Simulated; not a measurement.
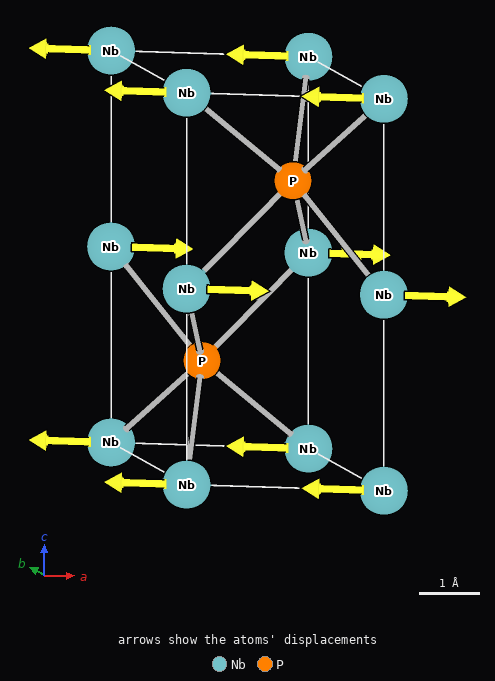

The lowest optical mode of solid NbP (a generated structure), space group P6₃/mmc (No. 194), at the zone centre. The yellow arrows give the relative displacements of the atoms. Style: ball-and-stick. Shown: the cell of the calculation, slightly off an axis.

Theory: DFT PBE, scalar-relativistic, plane waves, PAW. Set-up: plane-wave cutoff 420 eV; k-point mesh 18 × 18 × 8; occupations fermi dirac; smearing width 0.15 eV; no spin polarisation.

The frequencies depend somewhat on the k-mesh and the smearing.

**Is this crystal at a minimum with respect to the drawn distortion?**

Yes: this softest mode has a real frequency, and so have all others here. That speaks for this wave vector alone: the rest of the zone isn't judged here. This is the E₂u mode (doubly degenerate; one member of the set is drawn) at 193 cm⁻¹, the lowest optical level, silent by symmetry (neither infrared- nor Raman-active). The P atoms stay at rest; atoms of one kind move against one another, with no net shift of their sublattice.

The PBE phonon run behind this took 13 min (wall time) on one thread of Arm Neoverse V1, with a peak memory of 2.5 GiB. The command was `dft run input.yaml --threads 1 --pin off --max-ram 3072MiB --backend cpu --events-out ev --progress --plain --runs-dir out`. The host was shared with other jobs. The program was a development build.
